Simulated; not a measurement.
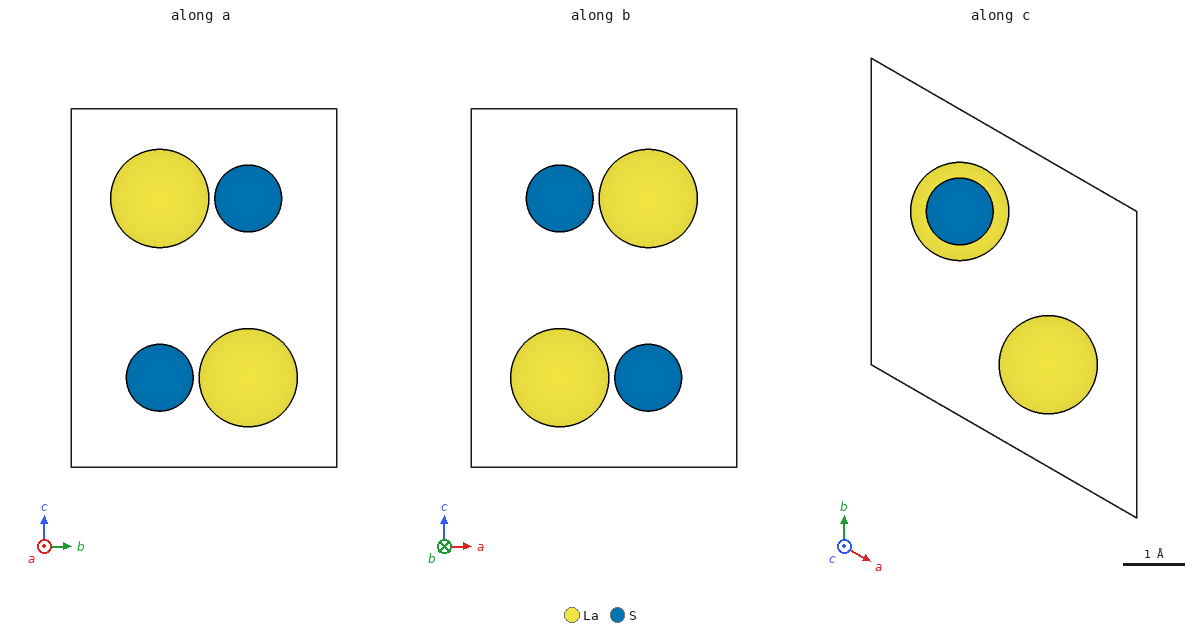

Drawn in the spheres-only manner and seen along the a axis, along the b axis and along the c axis. The conventional unit cell is drawn as a box.

Lattice parameters: a = 5.075 Å, b = 5.075 Å, c = 5.934 Å, α = 90.00°, β = 90.00°, γ = 120.00°.

Question: Write down what is shown as a table of Wyckoff sites.

Answer: Space group P6_3/mmc (No. 194).
```tsv
atom	site	x	y	z
La	2c	0.6667	0.3333	0.7500
S	2d	0.6667	0.3333	0.2500
```

The structure was taken from a structure type filled with these elements by a generator (whether the compound takes this form wasn't checked). It was relaxed at fixed volume with DFT PBE, scalar-relativistic, plane waves, PAW.

Cost: the PBE fixed-volume relaxation behind this (4 atoms in its input) took 20 s of wall time on 2 threads of Arm Neoverse V1, with a peak memory of 0.48 GiB. The host was shared with other jobs. The program was a development build.
